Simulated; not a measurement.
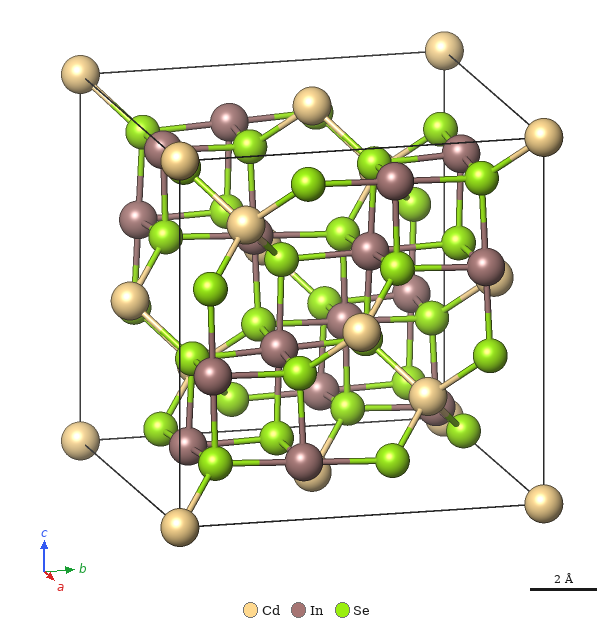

Structure drawing (ball-and-stick), viewed slightly off an axis. Atoms at the boundary of the conventional unit cell (the box) are drawn once for each face, edge or corner they touch. Cell: a = 11.51 Å, b = 11.51 Å, c = 11.51 Å, α = 90.00°, β = 90.00°, γ = 90.00°.

Origin of the cell: a generated cell, made by putting these elements into a known structure type (the compound may or may not exist in this form). The atoms were relaxed in a fixed cell with the program, DFT, PAW plane waves, r2SCAN.

### Summary of the structure:

The compound is CdIn2Se4. The structure has Fd-3m (No. 227) symmetry and a face-centred cubic lattice. This arrangement goes by the name spinel. The cell has 56 atoms, namely 8 Cd, 16 In, 32 Se. About every Cd there are four Se in a tetrahedral arrangement at about 2.7 Å. Each In atom has six Se in a distorted octahedral arrangement at about 2.8 Å around it. Each Se atom is coordinated by three In and one Cd (about 2.8 Å to In, 2.7 Å to Cd). The bonds build a three-dimensional framework.

Results below were computed with an electronic-structure code, DFT, PAW plane waves, r2SCAN; the settings were 500 eV cutoff, k-points about 0.24 Å⁻¹ apart, Fermi-Dirac smearing of 0.016 eV, no spin polarisation.

### What is the electronic character?

A semiconductor at this level, with a gap of 0.65 eV on the k-mesh.

### State the Bader charges by element.

Cd +0.84 e; In +1.27 e; Se -0.85 e.

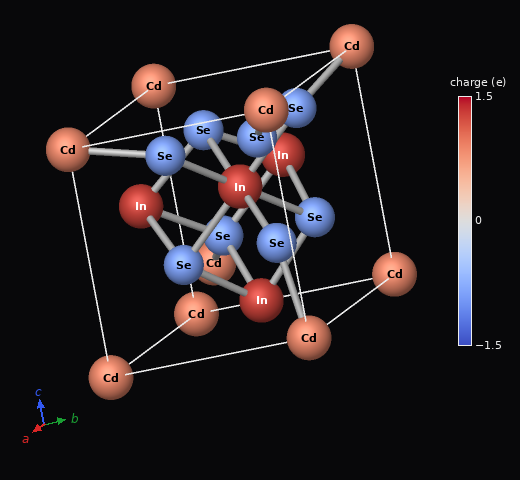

The atoms coloured by those charges. The run's cell of 14 atoms is drawn, so axes and origin can differ from the first picture.

### Does the calculation find this structure at rest?

No. The largest force is 0.01 eV/Å. The pressure is -1.1 GPa, so the cell would contract.

Cost: the run behind this (14 atoms in its input) took 2.9 min on 2 threads of Arm Neoverse V2, with a peak memory of 2.1 GiB. Launch command: `dft run input.yaml --threads 2 --pin off --max-ram 3584MiB --backend cpu --events-out ev --progress --plain --runs-dir out`. The host was shared, so the time is rough. The program was a development build.
